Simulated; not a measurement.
**Geometry relaxation of ZnSe (part 2 of 2)**

ZnSe (8 atoms in the cell); DFT PBE, scalar-relativistic, plane waves, PAW, no spin polarisation; cutoff 420 eV, 4×4×8 k-mesh, Gaussian smearing of 0.02 eV. The structure was made by a generator, so it may or may not be a known phase.

Geometry of the input (Å; fractional positions):
```
6.9444  0.0000  0.0000
0.0000  6.9444  0.0000
0.0000  0.0000  3.8514
Zn 0.6692  0.6692  0.5000
Zn 0.1692  0.8308  0.2500
Zn 0.3308  0.3308  0.0000
Zn 0.8308  0.1692  0.7500
Se 0.8307  0.8307  0.0000
Se 0.3307  0.6693  0.7500
Se 0.1693  0.1693  0.5000
Se 0.6693  0.3307  0.2500
```

Output, continued:
```
  k-point 0: bands = ["-40.2592", "-40.2592", "-40.2590", "-40.2589", "-40.2543", "-40.2541", "-40.2541", "-40.2541", "-40.2183", "-40.2183", "-40.2183", "-40.2183", "-40.2102", "-40.2102", "-40.2102", "-40.2099", "-40.1997", "-40.1994", "-40.1994", "-40.1994", "-6.6144", "-5.7441", "-5.7441", "-5.5779", "-0.1050", "-0.0449", "-0.0449", "-0.0069", "0.1328", "0.1531", "0.2054", "0.2054", "0.2582", "0.2630", "0.2630", "0.2814", "0.2960", "0.2997", "0.3114", "0.3114", "0.3516", "0.3903", "0.4868", "0.4868", "1.4884", "2.3976", "2.3976", "2.9543", "4.3379", "5.7008", "5.7008", "5.9901", "6.1196", "6.3364", "6.3364", "6.4490", "7.2975", "9.7176", "9.7176", "10.7886", "11.3612", "11.3612", "12.5405", "12.6085", "13.1199", "13.2197", "13.2197", "13.7449"]
  k-point 1: bands = ["-40.2592", "-40.2591", "-40.2590", "-40.2589", "-40.2542", "-40.2541", "-40.2541", "-40.2541", "-40.2183", "-40.2183", "-40.2182", "-40.2182", "-40.2102", "-40.2102", "-40.2102", "-40.2100", "-40.1997", "-40.1995", "-40.1994", "-40.1994", "-6.5313", "-5.7067", "-5.6987", "-5.5436", "-0.0640", "-0.0455", "-0.0081", "0.0471", "0.0680", "0.1813", "0.1844", "0.2083", "0.2380", "0.2633", "0.2846", "0.2978", "0.3035", "0.3048", "0.3056", "0.3120", "0.3363", "0.3956", "0.4819", "0.5094", "1.5556", "2.1276", "2.6911", "3.0375", "4.4512", "4.8907", "5.0618", "5.3473", "5.3744", "6.1527", "6.3488", "6.6133", "8.3944", "9.3853", "10.5937", "11.2613", "11.4952", "11.6231", "11.9039", "12.3901", "12.5910", "12.8390", "13.3555", "13.5212"]
  k-point 2: bands = ["-40.2593", "-40.2591", "-40.2591", "-40.2589", "-40.2542", "-40.2541", "-40.2540", "-40.2540", "-40.2182", "-40.2182", "-40.2181", "-40.2181", "-40.2102", "-40.2102", "-40.2102", "-40.2100", "-40.1997", "-40.1995", "-40.1994", "-40.1994", "-6.3033", "-5.6287", "-5.5821", "-5.4607", "-0.0266", "-0.0215", "0.0010", "0.0687", "0.1566", "0.1764", "0.1810", "0.1938", "0.2417", "0.2545", "0.2742", "0.2957", "0.2962", "0.3041", "0.3254", "0.3437", "0.3545", "0.4394", "0.4868", "0.5431", "1.7499", "1.7914", "2.9352", "3.0639", "4.1826", "4.1916", "4.3783", "4.3848", "4.7467", "5.5354", "6.0733", "6.5729", "9.1798", "9.6775", "10.3904", "10.7523", "10.8054", "11.5281", "12.1100", "12.8796", "12.9755", "13.7573", "13.9452", "14.1227"]
  k-point 29: bands = ["-40.2592", "-40.2592", "-40.2592", "-40.2592", "-40.2539", "-40.2539", "-40.2539", "-40.2539", "-40.2180", "-40.2180", "-40.2180", "-40.2180", "-40.2102", "-40.2102", "-40.2102", "-40.2102", "-40.1995", "-40.1995", "-40.1995", "-40.1995", "-5.5519", "-5.5519", "-5.5519", "-5.5519", "0.0365", "0.0365", "0.0365", "0.0365", "0.1681", "0.1681", "0.1681", "0.1681", "0.2460", "0.2460", "0.2460", "0.2460", "0.3611", "0.3611", "0.3611", "0.3611", "0.4846", "0.4846", "0.4846", "0.4846", "1.7899", "1.7899", "1.7899", "1.7899", "4.5108", "4.5108", "4.5108", "4.5108", "5.4625", "5.4625", "5.4625", "5.4625", "9.0987", "9.0987", "9.0987", "9.0987", "11.1833", "11.1833", "11.1833", "11.1833", "13.8233", "13.8233", "13.8233", "13.8233"]
--- Relaxed structure (2 steps of the walk, 2 accepted, 1 SCFs on fresh bases) ---
  F+E_penalty+E_count = -35156.62105667 eV   max|allowed force component| = 3.944e-3 eV/Å   (the final SCF, on the basis selected at the relaxed cell)
  cell:  # Å, volume = 185.7240 Å³
    - [6.944551817585464, 0.0, 0.0]
    - [0.0, 6.944551817585464, -2.3441191712780013e-34]
    - [0.0, -1.3000560701583312e-34, 3.85105365463731]
  atoms:
    - { symbol: Zn, position: [0.6693687928205388, 0.6693687928205388, 0.5000000000000001] }
    - { symbol: Zn, position: [0.16936879282053893, 0.8306312071794612, 0.25000000000000006] }
    - { symbol: Zn, position: [0.33063120717946115, 0.33063120717946115, -2.8128484785787557e-35] }
    - { symbol: Zn, position: [0.8306312071794612, 0.16936879282053893, 0.7500000000000002] }
    - { symbol: Se, position: [0.83097324457707, 0.83097324457707, 9.376161595262515e-36] }
    - { symbol: Se, position: [0.33097324457707, 0.6690267554229301, 0.7500000000000002] }
    - { symbol: Se, position: [0.16902675542293, 0.16902675542293, 0.5000000000000001] }
    - { symbol: Se, position: [0.6690267554229301, 0.33097324457707, 0.25000000000000006] }
```

Trajectory as extended XYZ (Å, eV, eV/Å), 3 frames, from step=1 to step=3:
```
8
Lattice="6.9444 0.0000 0.0000 0.0000 6.9444 0.0000 0.0000 0.0000 3.8514" Properties=species:S:1:pos:R:3:forces:R:3 step=1 energy=-35156.62101 pressure_GPa=0.00
Zn    4.6475    4.6475    1.9257   -0.0077  -0.0077   0.0000
Zn    1.1753    5.7691    0.9628   -0.0077   0.0077   0.0000
Zn    2.2969    2.2969    0.0000    0.0077   0.0077   0.0000
Zn    5.7691    1.1753    2.8885    0.0077  -0.0077   0.0000
Se    5.7688    5.7688    0.0000    0.0106   0.0106   0.0000
Se    2.2966    4.6478    2.8885    0.0106  -0.0106   0.0000
Se    1.1756    1.1756    1.9257   -0.0106  -0.0106   0.0000
Se    4.6478    2.2966    0.9628   -0.0106   0.0106   0.0000
8
Lattice="6.9446 0.0000 0.0000 0.0000 6.9446 0.0000 0.0000 0.0000 3.8511" Properties=species:S:1:pos:R:3:forces:R:3 step=2 energy=-35156.62106 pressure_GPa=0.01
Zn    4.6485    4.6485    1.9255   -0.0039  -0.0039   0.0000
Zn    1.1762    5.7684    0.9628   -0.0039   0.0039   0.0000
Zn    2.2961    2.2961    0.0000    0.0039   0.0039   0.0000
Zn    5.7684    1.1762    2.8883    0.0039  -0.0039   0.0000
Se    5.7707    5.7707    0.0000    0.0009   0.0009   0.0000
Se    2.2985    4.6461    2.8883    0.0009  -0.0009   0.0000
Se    1.1738    1.1738    1.9255   -0.0009  -0.0009   0.0000
Se    4.6461    2.2985    0.9628   -0.0009   0.0009   0.0000
8
Lattice="6.9446 0.0000 0.0000 0.0000 6.9446 0.0000 0.0000 0.0000 3.8511" Properties=species:S:1:pos:R:3:forces:R:3 step=3 energy=-35156.62106 pressure_GPa=0.01
Zn    4.6485    4.6485    1.9255   -0.0039  -0.0039   0.0000
Zn    1.1762    5.7684    0.9628   -0.0039   0.0039   0.0000
Zn    2.2961    2.2961    0.0000    0.0039   0.0039   0.0000
Zn    5.7684    1.1762    2.8883    0.0039  -0.0039   0.0000
Se    5.7707    5.7707    0.0000    0.0009   0.0009   0.0000
Se    2.2985    4.6461    2.8883    0.0009  -0.0009   0.0000
Se    1.1738    1.1738    1.9255   -0.0009  -0.0009   0.0000
Se    4.6461    2.2985    0.9628   -0.0009   0.0009   0.0000
```

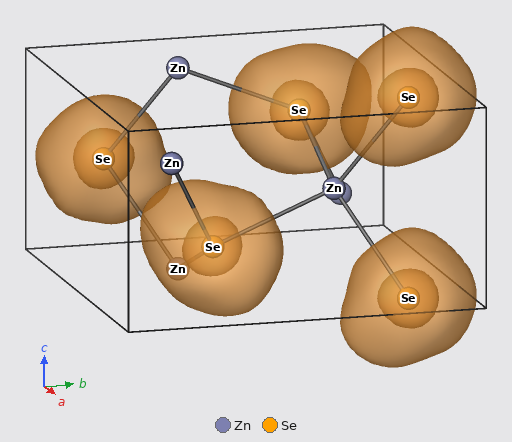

**Figure 1.** Isosurface of the electron localisation function at 0.65 (orange), seen slightly off an axis. Only the valence region is drawn (cores and ρ < 0.01 e/Å³ removed). Sticks mark near contacts. The outline is the cell set on symmetry axes. Values along some short contacts: Zn–Se (2.50 Å): the ELF is about 0.60 at the midpoint. Zn–Se (2.54 Å): the ELF is about 0.60 at the midpoint. In a PAW calculation such maps are meaningful between the atoms, not at the nuclei.

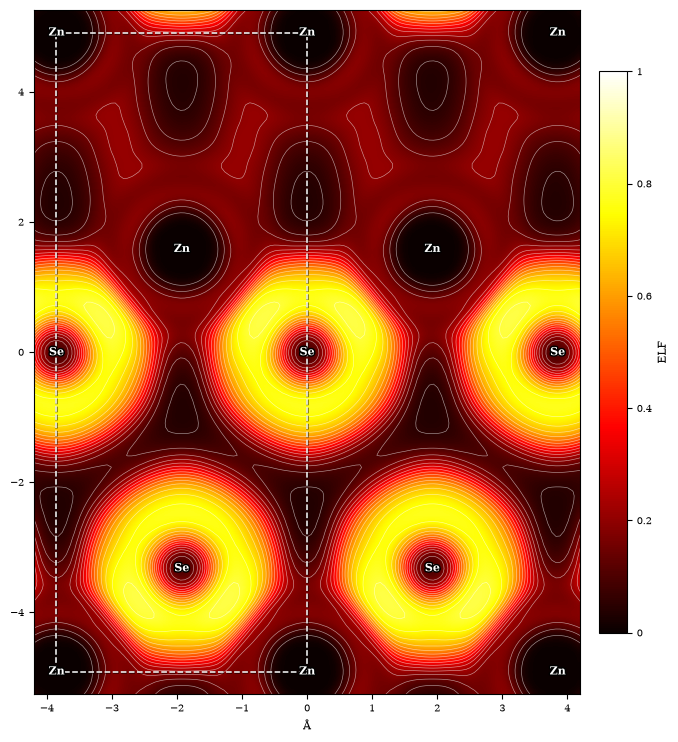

**Figure 2.** ELF on the (11̄0) plane of the conventional cell. The section cuts through Zn and Se sites. Zn–Se (2.50 Å): the ELF is about 0.60 at the midpoint.

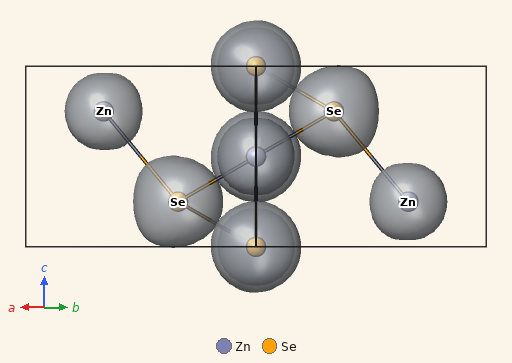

**Figure 3.** Isosurface of the valence charge density (pseudo) at 0.6 e/Å³ (grey), seen along [110]. Sticks mark near contacts. The outline is the cell set on symmetry axes. At this value the density breaks into separate islands; it holds about 80 % of the electrons treated as valence. It is pinched off along the Zn–Se (2.50 Å) and Zn–Se (2.54 Å) contacts. On the grid the lowest density along these lines, outside the cores, is 0.39 e/Å³ (Zn–Se, 2.50 Å) and 0.36 e/Å³ (Zn–Se, 2.54 Å).

Results in brief:

| quantity | value |
| --- | --- |
| outcome | converged |
| space group (tolerance 0.01 Å) | P4₁2₁2 (92) |
| electrons treated | 112 |
| free energy | −35156.6211 eV |
| Fermi energy | 6.956 eV |
| gap on the k-point mesh | 0.68 eV |
| pressure | 0.01 GPa |
| final volume | 185.72 Å³ |
| largest force (length of the vector) at the end | 0.006 eV/Å |
| final cell | a = 6.945 Å, b = 6.945 Å, c = 3.851 Å, α = 90.00°, β = 90.00°, γ = 90.00° |
| wall time | 2.2 min |
| peak memory | 0.57 GiB |

Hardware used: one thread of Arm Neoverse V2. The host was shared with other jobs. The program was a development build.
